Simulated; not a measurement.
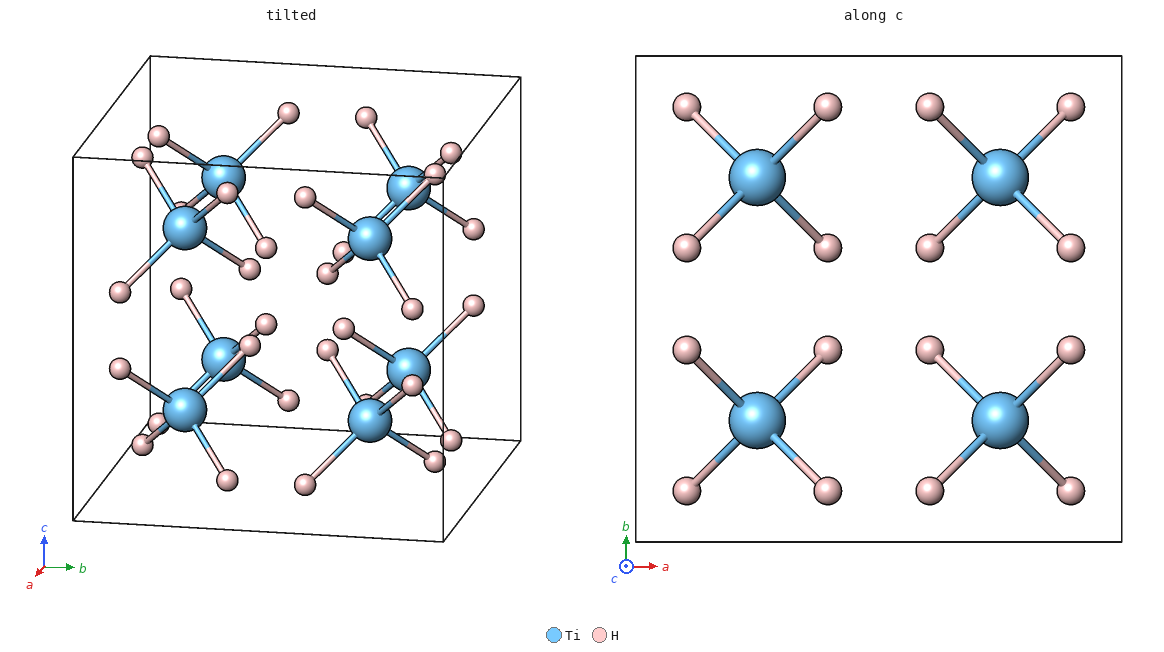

Structure drawing (ball-and-stick), viewed slightly off an axis and along the c axis. Lines trace the edges of the conventional unit cell. Cell: a = 7.02 Å, b = 7.02 Å, c = 7.02 Å, α = 90.00°, β = 90.00°, γ = 90.00°.

Provenance: a random cell made by a generator, so it need not be a real form of the compound. Earlier steps of the study may have refined or changed the cell and positions. A calculation with the program used it as input.

Write a short crystallographic description.

Answer. The formula is TiH$_{4}$. Symmetry: Fm-3m (No. 225), face-centred cubic lattice. It has 40 atoms to the cell (8 Ti, 32 H). The neighbours of Ti are four H in a tetrahedral arrangement at about 1.8 Å. The coordination shell of H holds one Ti at about 1.8 Å. Some metal-metal contacts may not be counted. The bonds build separate TiH4 groups.

Method: DFT PBE, scalar-relativistic, plane waves, PAW; 420 eV cutoff, k-points about 0.15 Å⁻¹ apart, Gaussian smearing of 0.1 eV, no spin polarisation.

Is the electronic structure metallic or gapped?

Answer. No gap: in this calculation bands cross the Fermi level.

What are the atomic charges by Bader's partition?

Answer. Ti +1.39 e; H -0.35 e.

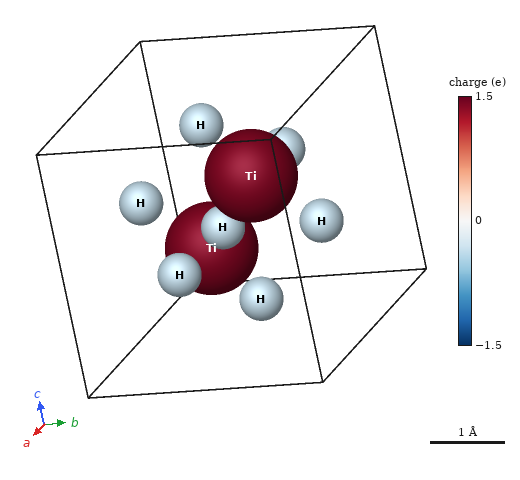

The atoms coloured by those charges. The run's cell of 10 atoms is drawn, so axes and origin can differ from the first picture.

Is the structure in equilibrium?

Answer. Yes. All forces vanish to within 0.01 eV/Å. The pressure is 0.0 GPa, close to zero.

Cost: the PBE single point behind this (10 atoms in its input) took 65 s on one thread of Intel Xeon Platinum 8375C (Ice Lake), with a peak memory of 0.52 GiB. Command: `dft run input.yaml --threads 1 --pin off --max-ram 2048MiB --backend cpu --events-out ev --progress --plain --runs-dir out`. The host was shared, and the program was a development build.
